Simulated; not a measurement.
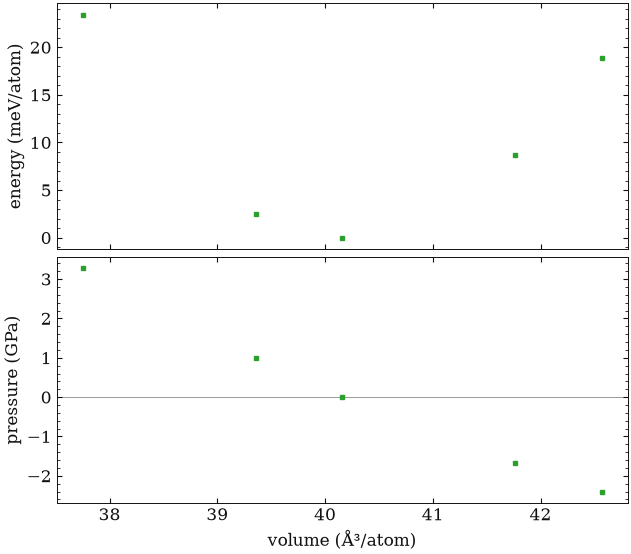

Plotted: energy and pressure against volume for GaN, space group P6/mmm (No. 191) (cell built by us, not taken from a database).

The given structure:
```cif
data_structure
_symmetry_space_group_name_H-M 'P 1'
_symmetry_Int_Tables_number 1
_cell_length_a 5.2304
_cell_length_b 5.2304
_cell_length_c 3.3901
_cell_angle_alpha 90.000
_cell_angle_beta 90.000
_cell_angle_gamma 120.000
_cell_volume 80.32
loop_
_atom_site_label
_atom_site_type_symbol
_atom_site_fract_x
_atom_site_fract_y
_atom_site_fract_z
_atom_site_occupancy
Ga1 Ga 0.00000 0.00000 0.50000 1
N1 N 0.00000 0.00000 0.00000 1
```

Calculation: plane-wave DFT, no spin polarisation; energies at scaled volumes of the given cell, shape and fractions fixed, counted from the fit's minimum, third-order Birch-Murnaghan fit. Level: PBE.

- k mesh: 6×6×8
- occupations: Fermi–Dirac
- smearing width: 0.05 eV
- potentials: built-in PAW
- wave cutoff: 420 eV
- density cutoff: 1680 eV

The points at volume 38.55 Å³/atom and 40.96 Å³/atom are left out of the plot. What values does the calculation give there?

| volume (Å³/atom) | energy (meV/atom) | pressure (GPa) |
| --- | --- | --- |
| 38.55 | 10.08 | 2.07 |
| 40.96 | 2.20 | −0.88 |

Caveats: the atomic fractions, and in a volume scan the shape, are frozen while scaling, which makes layered, chain and framework solids too stiff.

A run of the PBE equation of state behind this (2 atoms in its input) needed 11 s (wall time) on one thread of Intel Xeon at 2.3 GHz. The host was shared, and the program was a development build.
